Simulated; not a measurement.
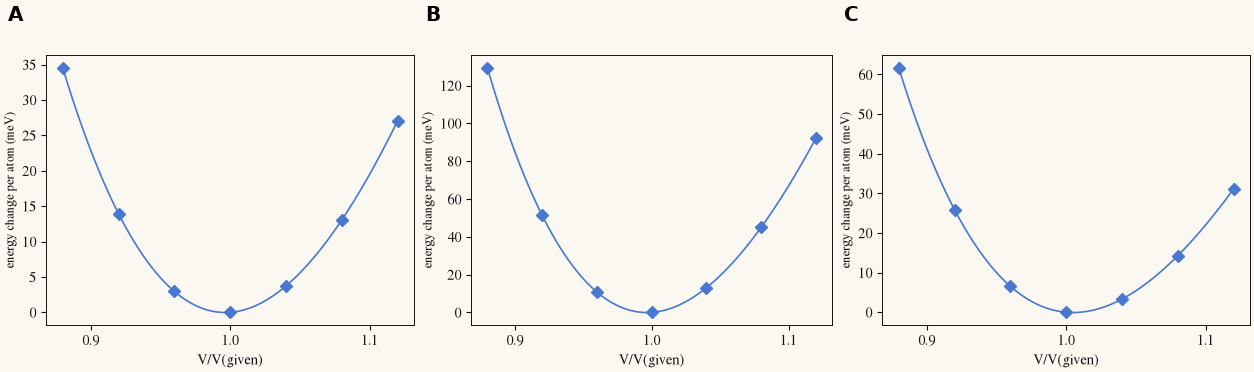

Each panel shows the energy change per atom against V/V(given) for one of these solids: Co, Pm-3m (No. 221), 11.4 Å³/atom; Tl, Pm-3m (No. 221), 30.9 Å³/atom; Yb, Fm-3m (No. 225), 32.6 Å³/atom.

Calculation: plane-wave DFT, scalar-relativistic PAW made under PBE with cores redone for the functional, no dispersion; the given relaxed cell is scaled uniformly, energy at zero smearing counts from the unscaled cell, pressure at the given Fermi-Dirac smearing is positive in compression. Level: PBEsol, no spin polarisation.

### Which panel belongs to which solid?

A is Yb (energy change per atom from 0.00 meV to 34.56 meV, V0 32.48 Å³/atom, B0 20.8 GPa); B is Co (energy change per atom from 0 meV to 129 meV, V0 11.35 Å³/atom, B0 211 GPa); C is Tl (energy change per atom from 0.00 meV to 61.72 meV, V0 31.1 Å³/atom, B0 31 GPa).

For Co, limits of the calculation: held non-magnetic: a magnetic state may lie lower.

Cost: 21 timed runs behind this (PBEsol equation of state) needed 0.57 to 1.9 s of wall time each (median 0.79 s), on 2 to 4 threads (processor not recorded). The program was a development build.
